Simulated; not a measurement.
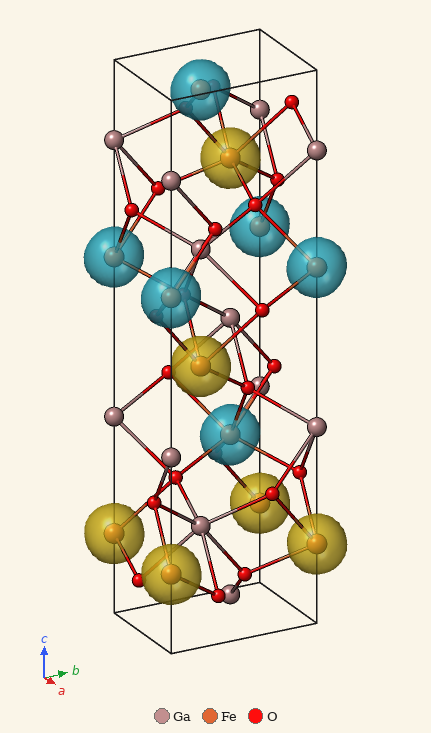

*GaFeO3. Isosurfaces of the magnetisation density (up minus down) at +0.5 (yellow) and −0.5 e/Å³ (cyan), seen slightly off an axis. Sticks mark near contacts.*

Space group R3c (the run itself found R3); a structure generated by program, which may or may not match a known phase; spin-polarised.

Method: DFT PBE, scalar-relativistic, plane waves, PAW.

Core electrons are frozen (PAW), and the valence fields are smoothed inside the atomic spheres.

```
Ga Fe O
1.0
    -2.53423    4.38942    0.00000
     5.06846    0.00000    0.00000
     0.00000    0.00000  -13.69007
Ga Fe O
6 6 18
Direct
  0.00000 0.00000 0.85473
  0.33333 0.66667 0.52139
  0.66667 0.33333 0.18806
  0.66667 0.33333 0.68806
  0.00000 0.00000 0.35473
  0.33333 0.66667 0.02139
  0.66667 0.33333 0.97682
  0.00000 0.00000 0.64349
  0.33333 0.66667 0.31015
  0.33333 0.66667 0.81015
  0.66667 0.33333 0.47682
  0.00000 0.00000 0.14349
  0.99826 0.30310 0.75057
  0.33160 0.96976 0.41723
  0.66493 0.63643 0.08390
  0.33160 0.36182 0.91723
  0.66493 0.02849 0.58390
  0.99826 0.69515 0.25057
  0.69690 0.69517 0.75057
  0.03024 0.36183 0.41723
  0.36357 0.02850 0.08390
  0.30483 0.00174 0.75057
  0.63817 0.66840 0.41723
  0.97150 0.33507 0.08390
  0.63818 0.96978 0.91723
  0.97151 0.63644 0.58390
  0.30485 0.30311 0.25057
  0.03022 0.66840 0.91723
  0.36356 0.33507 0.58390
  0.69689 0.00174 0.25057
```

> Which atoms carry the moments, and with what signs?

The largest spin moments sit on Fe: +3.5 μB (×3) and −3.5 μB (×3) in one cell of 30 atoms, with smaller moments on other sites: O (±0.06 μB): antiferromagnetic in this solution, which needn't be the ground state, with every nearest magnetic neighbour opposed. The cell of the calculation (10 atoms) carries 0.0 μB of net spin moment.

Time and hardware: the run behind this (10 atoms in its input, 2 SCF iterations) took 84 s of wall time on 4 threads of Intel Xeon at 2.6 GHz (Ice Lake), with a peak memory of 1.2 GiB. The command was `dft run input.yaml --threads 4 --pin off --max-ram 8192MiB --backend cpu --events-out ev --progress --plain --runs-dir out`. The host was shared with other jobs. The program was a development build.
